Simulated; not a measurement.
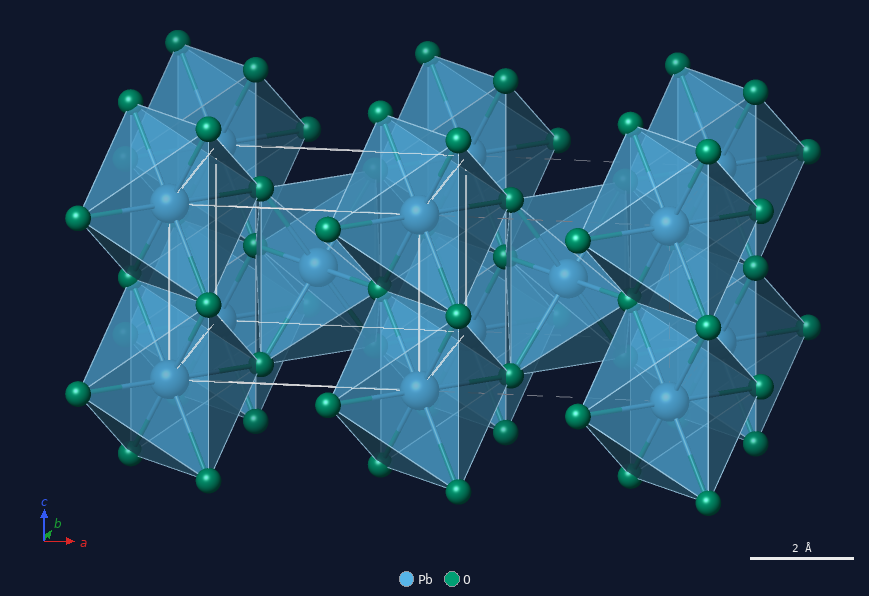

The image is a polyhedral drawing of a crystal, viewed slightly off an axis. The drawing covers 2×1×1 cells, and the solid lines enclose one conventional unit cell. A few atoms beyond the faces are included.

PbO$_{2}$, space group P4_2/mnm (No. 136), a = 4.98 Å, b = 4.98 Å, c = 3.54 Å, α = 90.00°, β = 90.00°, γ = 90.00°.

The calculation: DFT, PBE, plane waves, PAW, with plane waves to 420 eV, a 6×6×8 grid in reciprocal space, Fermi-Dirac smearing of 0.02 eV, no spin polarisation.

**Is it conducting or gapped at this level?**

No gap: in this calculation bands cross the Fermi level.

**Under what pressure is the structure?**

The computed pressure is 0.1 GPa, close to zero. The stress isn't hydrostatic: its largest component is 2.4 GPa in size.

The model was built from a structure type filled with these elements by a generator (whether the compound takes this form wasn't checked). The cell was then strained or its atoms displaced on purpose. A calculation with the program used it as input.

The PBE single point behind this (6 atoms in its input) took 3.1 s of wall time on 2 threads of AMD EPYC 7R13 (Zen 3), with a peak memory of 0.54 GiB. Command: `dft run input.yaml --threads 2 --pin off --max-ram 29491MiB --backend cpu --events-out ev --progress --plain --runs-dir out`. The host was shared, and the program was a development build.
